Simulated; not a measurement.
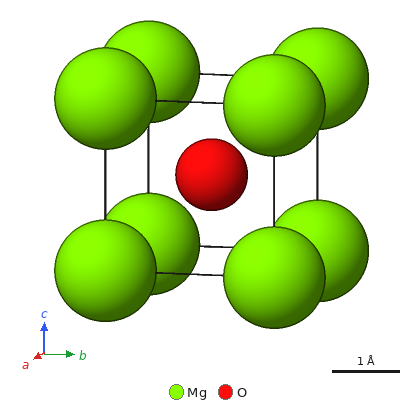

A spheres-only rendering, viewed slightly off an axis. The outline marks the unit cell.

MgO, a = 2.612 Å, b = 2.623 Å, c = 2.623 Å, α = 90.00°, β = 90.00°, γ = 90.00°. Strictly the space group is P4/mmm (No. 123, within 0.01 Å). It is a distorted form of a primitive cubic structure, space group Pm-3m (No. 221) within 0.25 Å: caesium chloride (CsCl, B2) type. The initial geometry was a structure type filled with these elements by a generator (whether the compound takes this form wasn't checked). The cell was then strained or its atoms displaced on purpose. The program was used for an electronic-structure calculation on it.

This one geometry was computed with an electronic-structure code (DFT, plane waves, PAW) at three levels of theory: HSE06, r2SCAN and PBE. It was relaxed with r2SCAN and then strained.

**Which level gives the highest pressure at this volume, and what does that say about its equilibrium volume?**

Highest: PBE (7.0 GPa), which points to the largest equilibrium volume. Lowest, with the smallest volume: HSE06 (-0.1 GPa). Levels within 0.5 GPa of each other can't be told apart.

**How does the band gap change with the level of theory?**

PBE: a gap of 2.65 eV, indirect; r2SCAN: a gap of 3.50 eV, indirect; HSE06: a gap of 4.21 eV, indirect.

**Collect the results in a table.**

| level | cutoff (eV) | k-mesh of the run's cell | gap (eV) | pressure (GPa) |
| --- | --- | --- | --- | --- |
| HSE06 | 420 | 6×6×6 | 4.21 | -0.1 |
| r2SCAN | 500 | 10×10×10 | 3.50 | 0.7 |
| PBE | 420 | 10×10×10 | 2.65 | 7.0 |

Gaps are taken on the k-mesh, the band path or extra points of each run.

Wall times with 2 atoms in the input: PBE single point, 0.75 s; r2SCAN single point, 1.4 s; HSE06 single point, 6.9 s. They ran on 4 threads (processor not recorded). Each time covers all that its run computed. The program was a development build.
